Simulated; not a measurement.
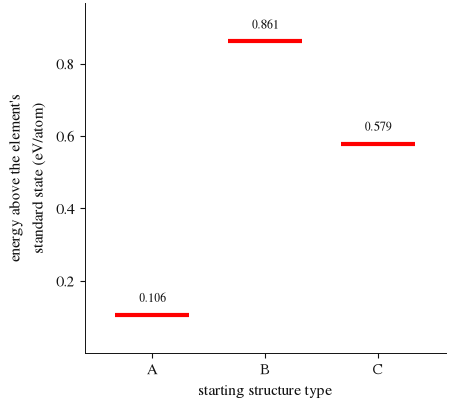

The plot gives the computed energy above the element's standard state of each starting structure type for Os. The labels are replaced by letters. In alphabetical order the cases are: alpha-gallium type; black phosphorus type; dhcp.

How it was computed, with an electronic-structure code: a formula put on the sites of a structure type, uncorrected energy per atom over the elements' standard states (H N O F Cl as gases), plane-wave PAW DFT, cell and atoms relaxed at 0 K and 0 GPa, spin start parallel or as listed, metals to 4 meV/atom. Level: PBEsol, no spin polarisation.

wave cutoff 420 eV.

The names give the starting types; a cell can relax into another structure.

**Which letter stands for which starting structure type?**

A: dhcp (0.106 eV/atom); B: black phosphorus type (0.861 eV/atom); C: alpha-gallium type (0.579 eV/atom).

Timing: 3 timed runs behind this (PBEsol cell relaxation; inputs of 2 to 4 atoms) needed 74 s to 9.2 min of wall time each, on one thread (processor not recorded). The program was a development build.
